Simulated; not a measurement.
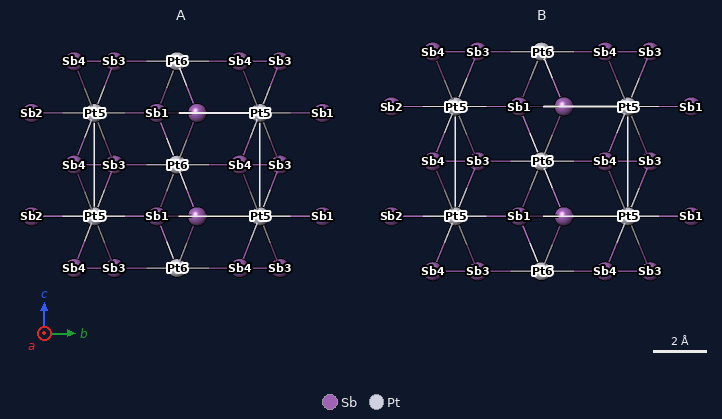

Two geometries of a crystal of Sb₂Pt (built on the marcasite_58 type) (coarse preliminary run), drawn at one scale. One is the start of a relaxation, the other its converged end. A ball-and-stick model of the cell of the calculation, seen along the a axis.

The calculation used DFT PBE, scalar-relativistic, plane waves, PAW. (plane-wave cutoff 420 eV; k-point mesh 4 × 4 × 4; occupations gaussian; smearing width 0.1 eV; no spin polarisation; cell and atoms relaxed; force threshold 0.04 eV/Å; at most 70 steps)

Question: Which geometry has the lower energy?

Answer: Structure B is the relaxed one. Case: marcasite type (Pnnm, No. 58). After 3 accepted moves (4 points after the start) the energy has fallen by 220 meV per atom. Largest force component: 1.6 eV/Å at the start, 0.0062 eV/Å at the end. Pressure: 19.70 GPa at the start and −0.04 GPa at the end. At 1 point the geometry stayed and the basis and grid were re-selected for the new cell (energy shift of 1.0 meV per atom at most each time). The largest moves relative to the cell, 0.10 Å, are those of Sb1, Sb2, Sb3 and Sb4. Sb3 goes along [2 1 0]. Pt stays in place. The drawn cell changes as follows: a 5.160 → 5.352 Å (+3.7 %), b 6.297 → 6.556 Å (+4.1 %), c 3.931 → 4.177 Å (+6.2 %); the volume changes by +14.8 %. Some distances before and after: Sb1–Sb2 2.571 → 2.878 Å, Sb1–Pt6 2.615 → 2.719 Å, Sb1–Pt5 2.599 → 2.687 Å. Among the angles between lasting bonds that change: Sb1–Pt6–Sb1 97.5° → 100.3°, Sb1–Pt6–Sb2 82.5° → 79.7°, Pt6–Sb2–Pt6 97.5° → 100.3°. The space group stays Pnnm (No. 58). The run took 62 s on 1 thread of Intel(R) Xeon(R) Platinum 8375C CPU @ 2.90GHz (Ice Lake), with other jobs on the host, peak memory 0.55 GiB.

Limits of the set-up: the k-point mesh may be coarse for a cell with partly filled bands.
